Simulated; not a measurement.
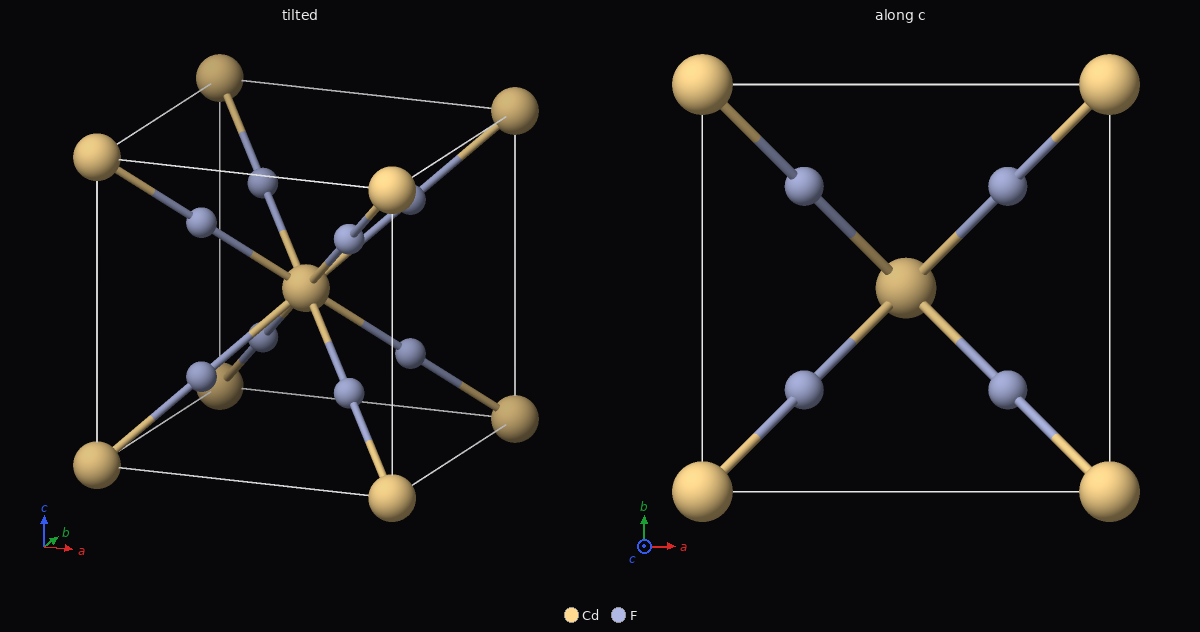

We look at a ball-and-stick model of the crystal slightly off an axis and along the c axis. Lines trace the edges of the conventional unit cell. Cell: a = 5.23 Å, b = 5.23 Å, c = 5.23 Å, α = 90.00°, β = 90.00°, γ = 90.00°.

Its origin is a random cell made by a generator, so it need not be a real form of the compound. Earlier steps of the study may have refined or changed the cell and positions. The program was used for an electronic-structure calculation on it.

> Give a description of the structure.

Chemical formula CdF₄. The symmetry is that of Im-3m (No. 229), on a body-centred cubic lattice. Counting shared atoms by their share gives 2 Cd, 8 F, or 10 atoms. Cd bonds to eight F in a cubic arrangement at about 2.3 Å. The coordination shell of F holds two Cd in a linear arrangement at about 2.3 Å. The bonds build a three-dimensional framework.

Computational set-up: DFT PBE, scalar-relativistic, plane waves, PAW, an energy cutoff of 420 eV, k-points about 0.17 Å⁻¹ apart, Gaussian smearing of 0.1 eV, no spin polarisation.

> What is the electronic character?

No gap: in this calculation bands cross the Fermi level.

> How charged are the atoms, by the Bader scheme?

Cd +1.62 e; F -0.40 e.

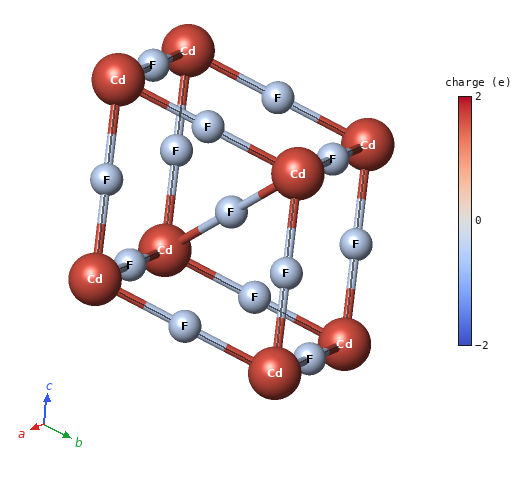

The atoms coloured by those charges. The run's cell of 5 atoms is drawn, so axes and origin can differ from the first picture.

> Is the structure relaxed at this level of theory?

Yes. All forces vanish to within 0.01 eV/Å. The pressure is 0.0 GPa, close to zero.

Cost: the PBE single point behind this (5 atoms in its input) took 58 s of wall time on one thread of AMD EPYC 7R43 (Zen 3). Launch command: `dft run input.yaml --threads 1 --pin off --max-ram 2048MiB --backend cpu --events-out ev --progress --plain --runs-dir out`. The host was shared, so the time is rough. The program was a development build.
